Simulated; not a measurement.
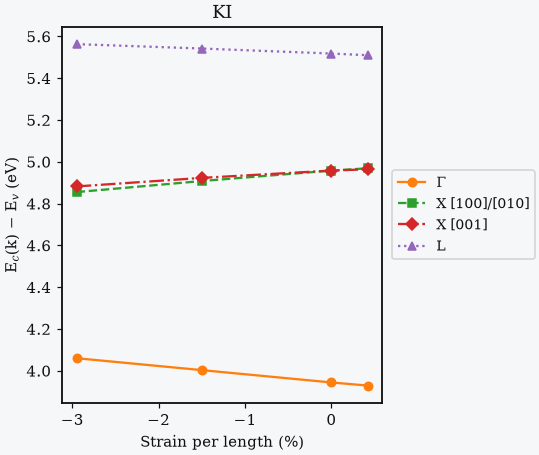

Lowest conduction level at each named k point, counted from the valence-band top at Γ. The names follow the standardised cell of this lattice; in reduced coordinates of the cell that was run, L is (0.5, 0.5, 0.5).

System: rocksalt KI, space group Fm-3m (No. 225), 2 atoms in the primitive cell, relaxed with r2SCAN; unstrained, cubic a = 7.089 Å. The cell is strained biaxially in the xy plane; the length along z is relaxed again with r2SCAN. Points keep the names and reduced coordinates of the unstrained primitive cell. Level of theory: PBE, built-in PAW set, no spin polarisation, no spin-orbit coupling, 6×6×6 k mesh, 420 eV cutoff.

> How does each level move from −2.95 % to +0.42 %?

Γ falls by 0.13 eV, X [100]/[010] rises by 0.12 eV, X [001] rises by 0.08 eV and L falls by 0.05 eV.

> How fast do the levels move with strain?

Straight lines through the points have slopes of −39 at Γ, +34 at X [100]/[010], +25 at X [001] and −16 at L (meV for each 1 % of strain).

> Which of these conduction levels is lowest, and does that change?

The lowest is the one at Γ, over the whole range, so among these points the gap stays direct.

The values:
```csv
strain,Γ (eV),X [100]/[010] (eV),X [001] (eV),L (eV)
−2.95 %,4.06,4.85,4.88,5.56
−1.5 %,4.00,4.91,4.92,5.54
0 %,3.94,4.96,4.96,5.52
+0.42 %,3.93,4.97,4.96,5.51
```

The strain splits the threefold valence top at Γ, and levels count from its highest part. Spin-orbit coupling is left out, which matters for I. LDA, GGA and most meta-GGA functionals understate gaps.

Time and hardware: 4 timed runs behind this (PBE single point; inputs of 2 atoms) took 1.1 to 2.3 s of wall time each, on 4 threads of AMD EPYC (Zen 3) or Intel Xeon Platinum 8259CL (Skylake/Cascade Lake), where recorded. Launch command of the longest: `dft run input.yaml --threads 4 --pin off --max-ram 4608MiB --backend cpu --events-out ev --progress --plain --runs-dir out`. Some hosts were shared, so the times are rough. The program was a development build.
